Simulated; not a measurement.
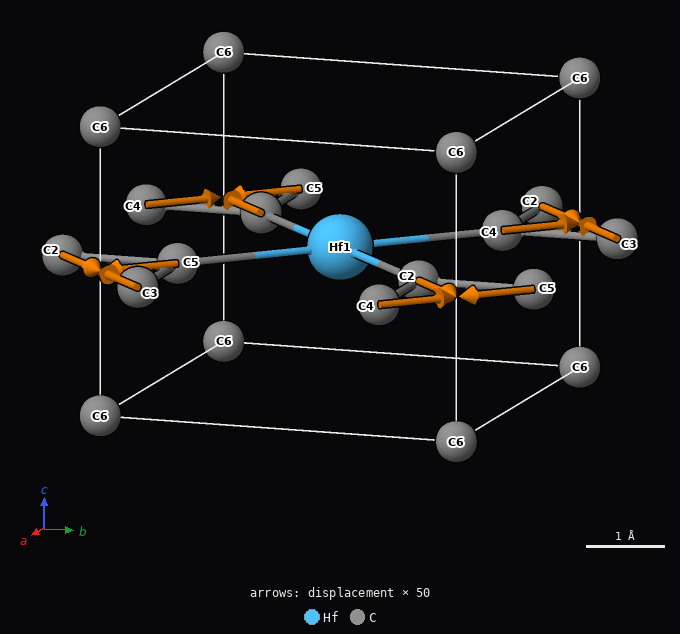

A relaxation of solid HfC5 (a generated structure, set up in P4/mmm) (coarse preliminary run). The starting structure is drawn; orange arrows show the displacements (the part carried along by the change of the cell is left out), magnified 50 times.

Style: ball-and-stick. Shown: the cell of the calculation, slightly off an axis.

These are results of DFT PBE, scalar-relativistic, plane waves, PAW, not measurements. Set-up: plane-wave cutoff 420 eV; k-point mesh 4 × 4 × 4; occupations gaussian; smearing width 0.1 eV; no spin polarisation; cell and atoms relaxed; force threshold 0.04 eV/Å; at most 70 steps.

Q: Atoms of which element are displaced furthest, and by how much?

A: Carbon: up to 0.022 Å, against 0.000 Å for hafnium.

Q: What happened in the run?

A: The largest moves relative to the cell, 0.022 Å, are those of C2, C3, C4 and C5. C3 goes along [−1 −1 0]. Hf stays in place. The drawn cell changes as follows: a = b 4.852 → 4.788 Å (−1.3 %), c 3.807 → 3.396 Å (−10.8 %); the volume changes by −13.1 %. Near-neighbour distances that change, for instance: Hf1–Hf1 3.807 → 3.396 Å, C2–C4 1.566 → 1.514 Å, Hf1–C2 2.324 → 2.315 Å. The space group stays P4/mmm (No. 123). Over 4 accepted moves (5 points after the start) the energy falls by 0.615 eV per cell of the calculation. The largest force component goes from 1.1 to 0.015 eV/Å. Pressure: −11.49 GPa at the start and −0.07 GPa at the end. At 1 point the geometry stayed and the basis and grid were re-selected for the new cell (energy shift of 9.2 meV per cell of the calculation at most each time). The run took 19 s on 1 thread of Arm Neoverse V2, on a shared host, peak memory 0.37 GiB.

Limits of the set-up: the k-point mesh may be coarse for a cell with partly filled bands.
